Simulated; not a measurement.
System: rocksalt KCl, space group Fm-3m (No. 225), 2 atoms in the primitive cell, relaxed with r2SCAN; unstrained, cubic a = 6.290 Å. The cell is strained along x with the other two lengths held; symmetry fixes the atoms. Points keep the names of the unstrained cell; those that the strain makes unlike carry their directions on the cubic axes x, y, z. Computed with an electronic-structure code: PBE, built-in PAW set, no spin polarisation, no spin-orbit coupling, 8×8×8 k mesh, 420 eV cutoff.

At 0 % the lowest conduction levels at the points plotted lie 5.19 eV (Γ), 6.53 eV (X [010]/[001]) and 6.53 eV (X [100]) above the valence top at Γ.

### How does each level move from −3.16 % to +5.81 %?

Γ falls by 0.29 eV, X [010]/[001] rises by 0.04 eV and X [100] rises by 0.17 eV. Unstrained, the X points are equivalent. At +5.81 % the lowest conduction level is 6.54 eV at X [010]/[001] and 6.61 eV at X [100] above the valence top, a splitting of 0.07 eV, or 13 meV for each 1 % of strain on average. The lowest is the one at Γ, over the whole range, so among these points the gap stays direct.

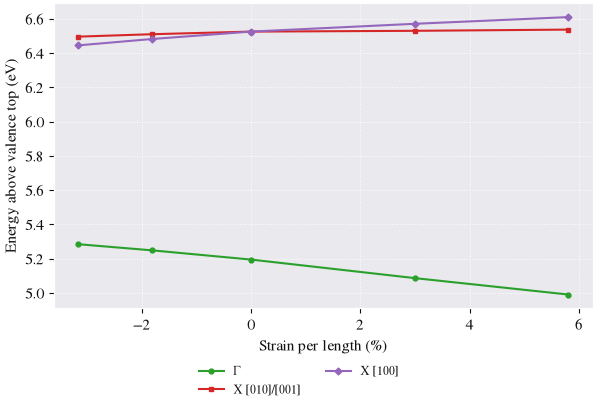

Lowest conduction level at each named k point, counted from the valence-band top at Γ.

```
 strain  Γ (eV)  X [010]/[001] (eV)  X [100] (eV)
−3.16 %    5.28                6.50          6.44
−1.81 %    5.25                6.51          6.48
    0 %    5.19                6.53          6.53
   +3 %    5.09                6.53          6.57
+5.81 %    4.99                6.54          6.61
```

The strain splits the threefold valence top at Γ, and levels count from its highest part. LDA, GGA and most meta-GGA functionals understate gaps.

Time and hardware: 5 timed runs behind this (PBE single point; inputs of 2 atoms) took 0.56 to 1.9 s of wall time each (median 0.92 s), on 4 threads of various Arm Neoverse processors (where recorded). Launch command of the longest: `dft run input.yaml --threads 4 --pin off --max-ram 3686MiB --backend cpu --events-out ev --progress --plain --runs-dir out`. Some hosts were shared, and the program was a development build.
